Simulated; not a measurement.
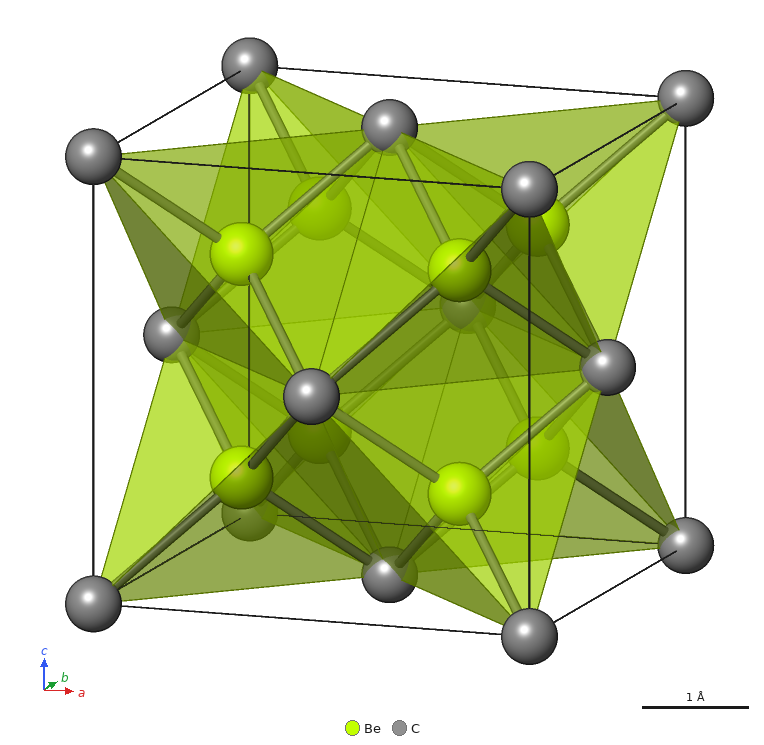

This polyhedral model is shown slightly off an axis. One drawn cell (a repeat of the simulation cell) is outlined, and atoms on its boundary appear in each equivalent place.

Be2C, a = 4.376 Å, b = 4.376 Å, c = 4.321 Å, α = 90.00°, β = 90.00°, γ = 90.00°. Strictly the space group is I4/mmm (No. 139, within 0.01 Å). It is a distorted form of a face-centred cubic structure, space group Fm-3m (No. 225) within 0.25 Å: antifluorite. The structure comes from a structure type filled with these elements by a generator (whether the compound takes this form wasn't checked). The cell was then strained or its atoms displaced on purpose. The program was used for an electronic-structure calculation on it.

This one geometry was computed with an electronic-structure code (DFT, plane waves, PAW) at three levels of theory: PBE, HSE06 and r2SCAN. It was relaxed with r2SCAN and then strained.

> Which level gives the highest pressure at this volume, and what does that say about its equilibrium volume?

Highest: PBE (-3.9 GPa), which points to the largest equilibrium volume. Lowest, with the smallest volume: HSE06 (-7.2 GPa). Levels within 0.5 GPa of each other can't be told apart.

> How does the band gap change with the level of theory?

PBE: a gap of 0.98 eV, indirect; r2SCAN: a gap of 1.33 eV, indirect; HSE06: a gap of 1.71 eV, indirect.

> Collect the results in a table.

| level | cutoff (eV) | k-mesh of the run's cell | gap (eV) | pressure (GPa) |
| --- | --- | --- | --- | --- |
| PBE | 420 | 10×10×10 | 0.98 | -3.9 |
| HSE06 | 420 | 8×8×8 | 1.71 | -7.2 |
| r2SCAN | 500 | 10×10×10 | 1.33 | -5.0 |

Gaps are taken on the k-mesh, the band path or extra points of each run.

Wall time of the runs with 3 atoms in the input: PBE single point, 0.43 s; r2SCAN single point, 0.63 s; HSE06 single point, 9.1 s. They ran on 4 threads (processor not recorded). Launch command: `dft run input.yaml --threads 4 --pin off --max-ram 3686MiB --backend cpu --events-out ev --progress --plain --runs-dir out`. Each time covers all that its run computed. The program was a development build.
